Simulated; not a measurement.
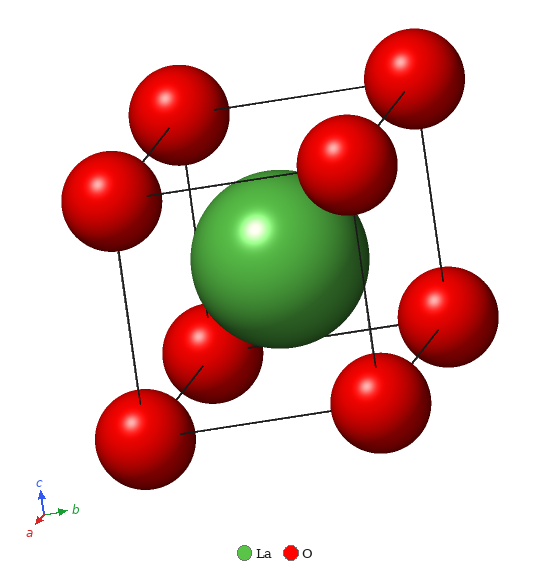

Spheres-only representation of a periodic structure, projected slightly off an axis. The simulation cell is drawn as a box.

Full input:
```yaml
crystal:
  lattice:
    - [0.0, 2.5814863182, 2.5814863182]
    - [2.5814863182, 0.0, 2.5814863182]
    - [2.5814863182, 2.5814863182, 0.0]
  atoms:
    - { symbol: La, position: [0.5, 0.5, 0.5] }
    - { symbol: O, position: [0.0, 0.0, 0.0] }
basis:
  ecutwfc: 420
kpoints:
  mp_grid: { grid: [18, 18, 18] }
  band_path:
    path:
      - [[0.0, 0.0, 0.0], [0.5, 0.0, 0.5], [0.625, 0.25, 0.625]]
      - [[0.375, 0.375, 0.75], [0.0, 0.0, 0.0], [0.5, 0.5, 0.5], [0.5, 0.25, 0.75], [0.5, 0.0, 0.5]]
    npoints: 14
hamiltonian:
  xc: lda
scf:
  occupations: { method: gaussian, width: 0.1 }
  n_extra_bands: 6
output:
  forces: true
  stress: true
  eigenvalues: true
  populations: true
  dos: { projected: true, de: 0.02, nscf_kmesh: { grid: [22, 22, 22] } }
  bader: true
  write_density: true
  write_potential: true
  elf: true
  volumetric_format: npy
```
Run as:
```sh
dft run input.yaml --threads 1 --pin off --max-ram 2560MiB --backend cpu --events-out ev --progress --plain --runs-dir out
```

Level of theory and settings: unnamed code, DFT LDA, scalar-relativistic, plane waves, PAW, wavefunction cutoff 420 eV, k-grid 18×18×18, Gaussian smearing of 0.1 eV, no spin polarisation.

Q: What charge does Bader's analysis assign to each element?

A: La +1.43 e; O -1.43 e.

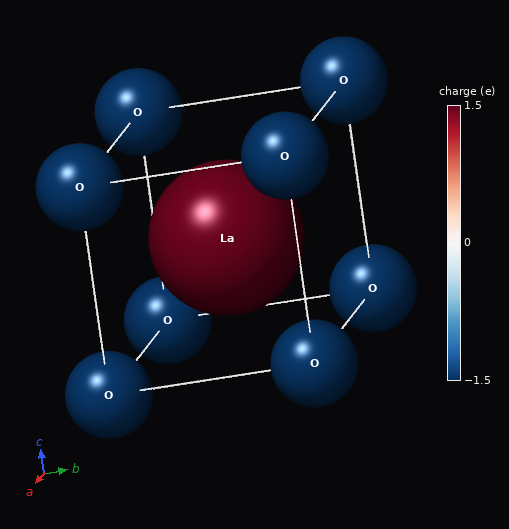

The atoms coloured by those charges.

Its origin is a structure type filled with these elements by a generator (whether the compound takes this form wasn't checked). Earlier steps of the study, as a rule a relaxation of our own, may have changed the cell and positions, so they can lie some per cent off the listed ones. The program was used for an electronic-structure calculation on it.

At this level of theory the run's own cell isn't at rest (stretched, at -8 GPa), so its distances can differ from those at equilibrium, the more so the softer the solid.

Cost: the LDA single point behind this (2 atoms in its input) needed 40 s of wall time on one thread of Intel Xeon at 2.5 GHz (Skylake/Cascade Lake), with a peak memory of 0.41 GiB. The host was shared, so the time is rough. The program was a development build.
